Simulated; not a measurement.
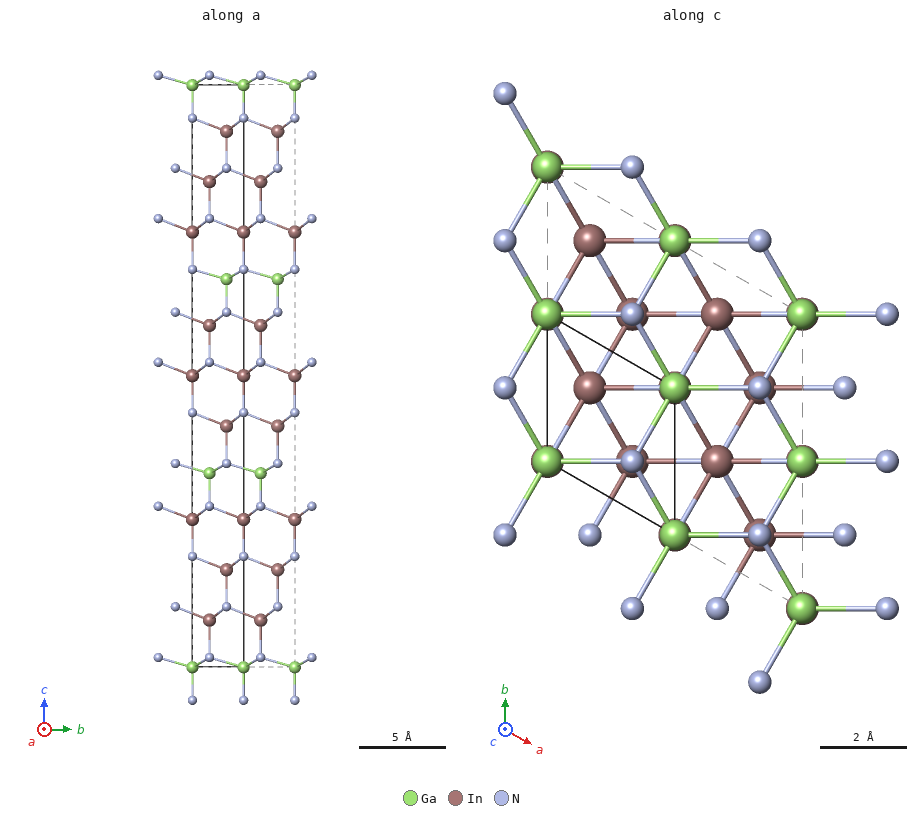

Drawn in the ball-and-stick manner and seen along the a axis and along the c axis. The conventional unit cell (solid box) is repeated to 2×2×1 cells. Some atoms of the next cells are drawn as well.

In3GaN4, space group R3m (No. 160), a = 3.45 Å, b = 3.45 Å, c = 33.94 Å, α = 90.00°, β = 90.00°, γ = 120.00°.

Results below were computed with DFT, r2SCAN, plane waves, PAW; the settings were a kinetic-energy cutoff of 500 eV, k-points about 0.26 Å⁻¹ apart, Fermi-Dirac smearing of 0.02 eV, no spin polarisation.

**How large a gap does the method give, if there is one?**

A semiconductor at this level, with a gap of 0.13 eV, direct.

**Give the pressure and its sign.**

The computed pressure is 0.0 GPa, close to zero.

Starting structure: a structure type filled with these elements by a generator (whether the compound takes this form wasn't checked). Earlier steps of the study may have refined or changed the cell and positions. A calculation with the program used it as input.

The r2SCAN single point behind this (8 atoms in its input) took 32 s of wall time on 4 threads of Arm Neoverse V2, with a peak memory of 0.78 GiB. The host was shared, so the time is rough. The program was a development build.
